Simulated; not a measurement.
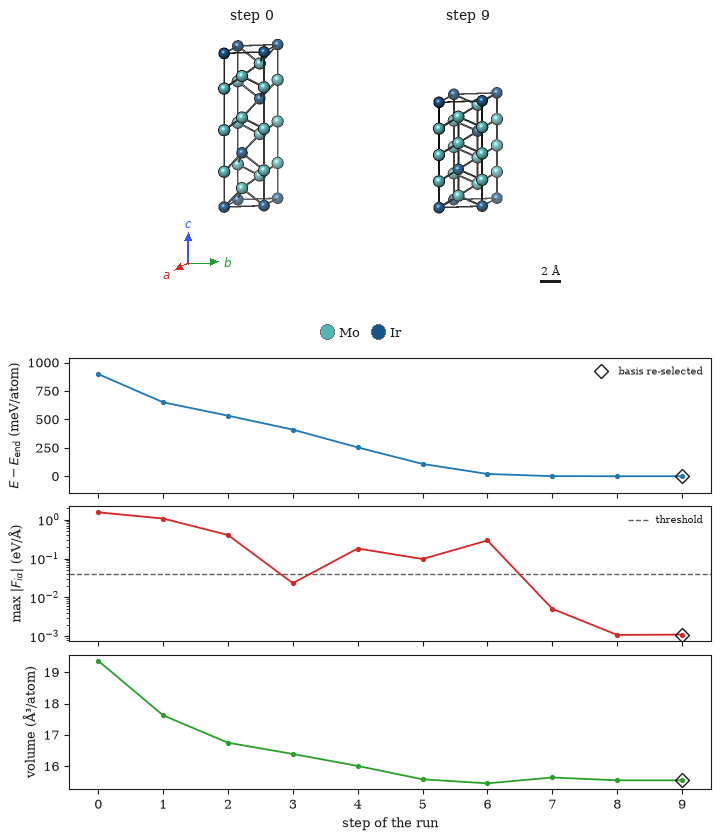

First and last geometry of a relaxation of crystalline Mo$_{3}$Ir (a generated structure, set up in R-3m) (coarse preliminary run), with the history of the run. Style: ball-and-stick. Shown: the conventional cell (3 times the calculation's cell), slightly off an axis. Lengths and directions refer to the drawn axes.

Theory: DFT PBE, scalar-relativistic, plane waves, PAW. Settings: plane-wave cutoff 420 eV; k-point mesh 6 × 6 × 6; occupations gaussian; smearing width 0.1 eV; no spin polarisation; cell and atoms relaxed; force threshold 0.04 eV/Å; at most 70 steps.

Question: What do the curves and the structures tell?

Answer: It converged. The energy falls by 899 meV per atom in 8 accepted moves (9 points after the start). The largest force component goes from 1.5 to 0.0011 eV/Å. Pressure: −17.59 GPa at the start and 0.28 GPa at the end. At 1 point the geometry stayed and the basis and grid were re-selected for the new cell (energy shift of less than 0.05 meV per atom at most each time). The largest moves relative to the cell, 0.22 Å, are those of Mo atoms. Ir stays in place. The volume changes by −19.7 %, with a = b 4.108 → 4.447 Å (+8.2 %), c 15.900 → 10.895 Å (−31.5 %). Near-neighbour distances that change, for instance: Mo–Mo 4.299 → 2.724 Å, Ir–Mo 3.651 → 2.724 Å, Ir–Mo 2.889 → 2.723 Å, Mo–Mo 2.574 → 2.723 Å. New near contacts form: Ir–Mo (3.65 → 2.72 Å), Mo–Mo (4.30 → 2.72 Å). Bond angles that change, for instance: Mo–Ir–Mo 89.4° → 70.5°, Ir–Mo–Ir 90.6° → 109.5°, Mo–Ir–Mo 90.6° → 109.5°. The space group (tolerance 0.01 Å) goes from R-3m (No. 166) to Fm-3m (No. 225).

Timing: the PBE cell relaxation behind this (4 atoms in its input) took 33 s of wall time on one thread of Intel Xeon Platinum 8488C (Sapphire Rapids), with a peak memory of 0.46 GiB. The command was `dft run input.yaml --threads 1 --pin off --max-ram 2560MiB --backend cpu --events-out ev --progress --plain --runs-dir out`. The host was shared, so the time is rough. The program was a development build.
